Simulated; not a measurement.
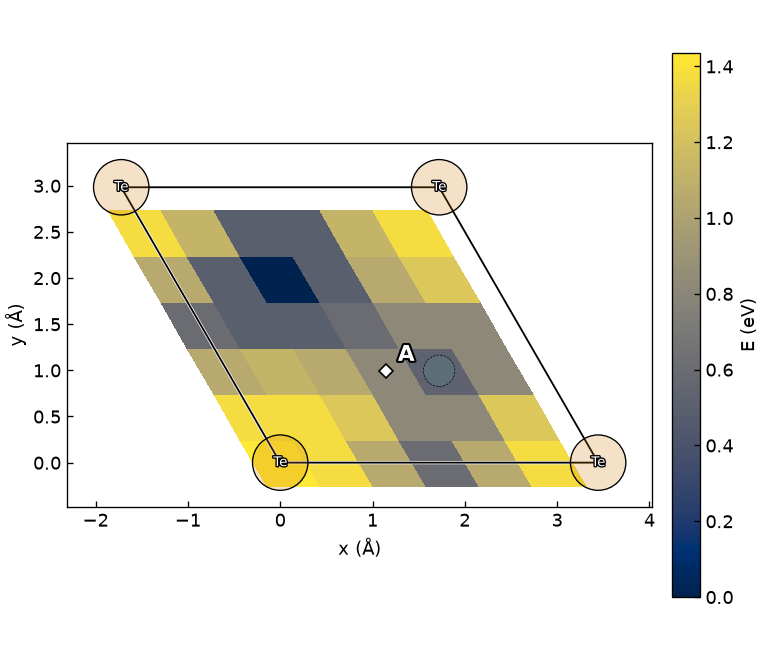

CH on a two-dimensional sheet of Te₂Mo of the 1T type (3 atoms of substrate and one adsorbate in a 1 × 1 cell). CH is moved over the surface cell; relaxed at each place: the height of the adsorbate's atoms; substrate rigid; the origin of the map has the adsorbate above Te2. Places are given modulo a cell vector. The map is drawn in real space over the plane of the surface. The grid has 6 × 6 points; 10 points were computed and 26 follow by symmetry. Energies are in eV, from the lowest grid point. The magnetic moment jumps between some neighbouring points. With one adsorbate in each 1 × 1 cell, its nearest image is 3.4 Å away, so neighbouring adsorbates interact. All numbers below come from DFT PBE+D3(BJ), scalar-relativistic, plane waves, PAW. Settings: cutoff 420 eV, k-mesh 9×9×1, gaussian smearing 0.1 eV, spin-polarised.

In the figure: one coloured cell a grid point, labelled circles for the atoms of the top layer and small ones for the second layer, the outline of one cell of the plane, the point A.

### Is A at rest? If not, where is it pushed?

A, at (3/6, 2/6) of the cell vectors, is not a stationary point. The computed force is 0.89 eV/Å in the plane, pointing up and right in the picture (components 0.62 and 0.64 eV/Å).

PAW datasets: the set soft_1.

Run time: the run behind this (5 atoms in its input) took 32 min of wall time on one thread of Arm Neoverse V2. Command: `dft run input.yaml --threads 1 --pin off --max-ram 3072MiB --backend cpu --events-out ev --progress --plain --runs-dir out`. The host was shared, so the time is rough. The program was a development build.
